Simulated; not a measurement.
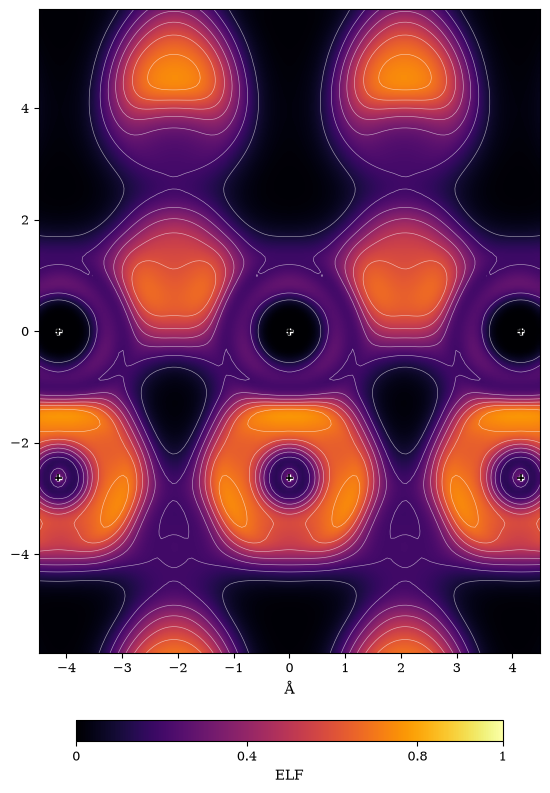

The ELF on a plane through atoms (crosses mark nuclei in the plane).

Level of theory: DFT, HSE06, plane waves, PAW.

Candidates:
A. InAs, a = 4.15 Å, b = 4.15 Å, c = 10.84 Å, α = 90.00°, β = 90.00°, γ = 120.00°. Space group R3m; started from the zincblende prototype, which need not be the ambient phase; changed on purpose from its base cell (epitaxial 111 strain -4.0%); computed pressure about 4 GPa in this cell.
B. GaAs, a = 4.13 Å, b = 4.13 Å, c = 9.70 Å, α = 90.00°, β = 90.00°, γ = 120.00°. Space group R3m; started from the zincblende prototype, which need not be the ambient phase; changed on purpose from its base cell (epitaxial 111 strain +3.0%); computed pressure about −2 GPa in this cell.
C. AlAs, a = 4.05 Å, b = 4.05 Å, c = 9.79 Å, α = 90.00°, β = 90.00°, γ = 120.00°. Space group R3m; started from the zincblende prototype, which need not be the ambient phase; changed on purpose from its base cell (epitaxial 111 strain +1.0%).

### Which candidate gave the map?

Candidate A: InAs on the (100) plane of the conventional cell, which holds In and As. In–As (2.63 Å): the ELF peaks at about 0.75 between the atoms, as expected for a shared electron pair.

Time and hardware: 3 timed runs behind this (HSE06 single point; inputs of 2 atoms) needed 19 to 49 s of wall time each, on one NVIDIA H100 GPU, with 2 threads of AMD EPYC 7R13 (Zen 3). The hosts were shared, and the program was a development build.
